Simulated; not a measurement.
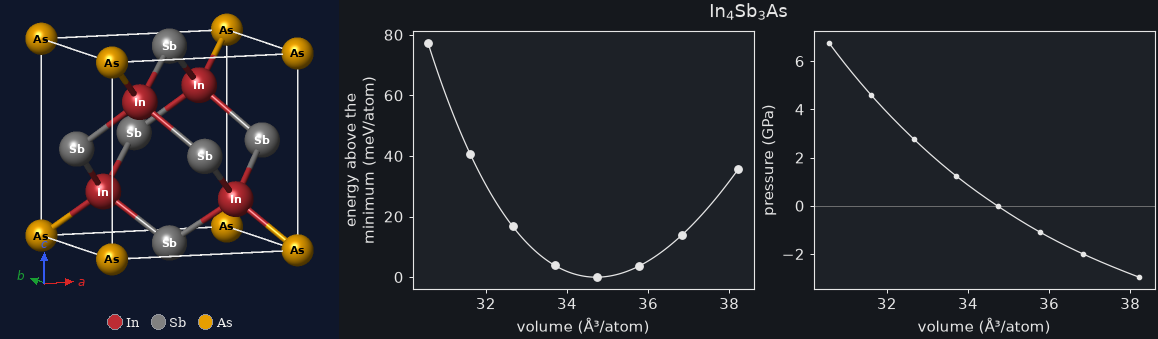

The picture above shows the energy above the minimum and pressure against volume for In₄Sb₃As, space group P-43m (No. 215) (cell built by us, not taken from a database). The conventional cell is drawn beside the plot.

Cell as given: a = 6.526 Å, b = 6.526 Å, c = 6.526 Å, α = 90.00°, β = 90.00°, γ = 90.00°; 8 atoms.

How it was computed, with an electronic-structure code: third-order Birch-Murnaghan fit to density functional energies at scaled volumes of the given relaxed cell, shape and atoms relaxed at each volume (as far as symmetry leaves them free); energies count from the fitted minimum; plane waves with PAW datasets, Γ-centred k mesh. Level: PBE, no spin polarisation.

| setting | value |
| --- | --- |
| wave cutoff | 420 eV |
| k mesh | 6×6×6 |
| occupations | Gaussian |
| smearing width | 0.1 eV |

Tabulate the plotted points.

```
volume (Å³/atom)  energy above the minimum (meV/atom)  pressure (GPa)
          30.575                                 77.3            6.76
          31.618                                 40.6            4.59
          32.660                                 16.8            2.78
          33.702                                  3.9            1.25
          34.745                                  0.0           -0.02
          35.787                                  3.7           -1.10
          36.829                                 13.9           -1.99
          38.219                                 35.6           -2.96
```

Wall time of the runs with 8 atoms in the input, where recorded: PBE relaxation (7 runs), 8.9 to 28 s each; PBE cell relaxation, 14 s. They ran on 4 threads of Intel Xeon 6975P-C (Granite Rapids). Launch command: `dft run input.yaml --threads 4 --pin off --max-ram 8192MiB --backend cpu --events-out ev --progress --plain --runs-dir out`. The times give a sense of scale, and aren't a controlled comparison. The hosts were shared with other jobs. The program was a development build.
